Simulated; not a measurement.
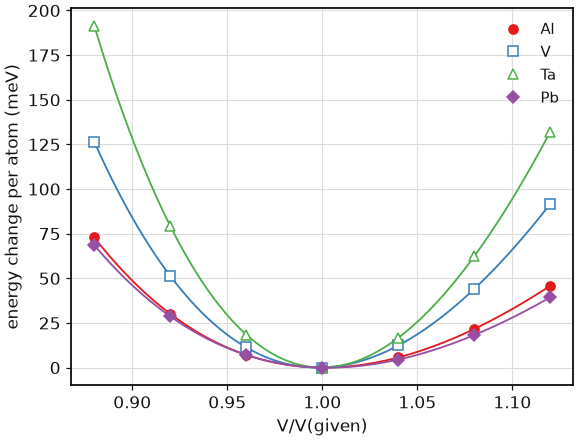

Energy change per atom against V/V(given), with one curve for each element, for Al, Pb, Ta and V (all in space group Fm-3m (No. 225)).

Settings that differ: Al: k mesh 22×22×22; V: k mesh 23×23×23; Ta: k mesh 14×14×14; Pb: k mesh 17×17×17; V(given) differs: Al 16.79 Å³/atom, V 14.26 Å³/atom, Ta 19.16 Å³/atom, Pb 33.19 Å³/atom.

The fitted equilibrium volumes, smallest first, are V 14.23, Al 16.80, Ta 19.15, Pb 33.29 Å³/atom. The fitted bulk moduli, smallest first, are Pb 34, Al 76, V 167, Ta 183 GPa.

How it was computed, with an electronic-structure code: plane-wave DFT, scalar-relativistic PAW made under PBE with cores redone for the functional, no dispersion; the given relaxed cell is scaled uniformly, energy at zero smearing counts from the unscaled cell, pressure at the given Fermi-Dirac smearing is positive in compression. Level: RPBE, no spin polarisation.

wave cutoff 420 eV; smearing width 0.1 eV.

Run times: 28 timed runs behind this (RPBE equation of state) took 0.73 to 2.6 s of wall time each (median 1.3 s), on 2 to 4 threads (processor not recorded). The program was a development build.
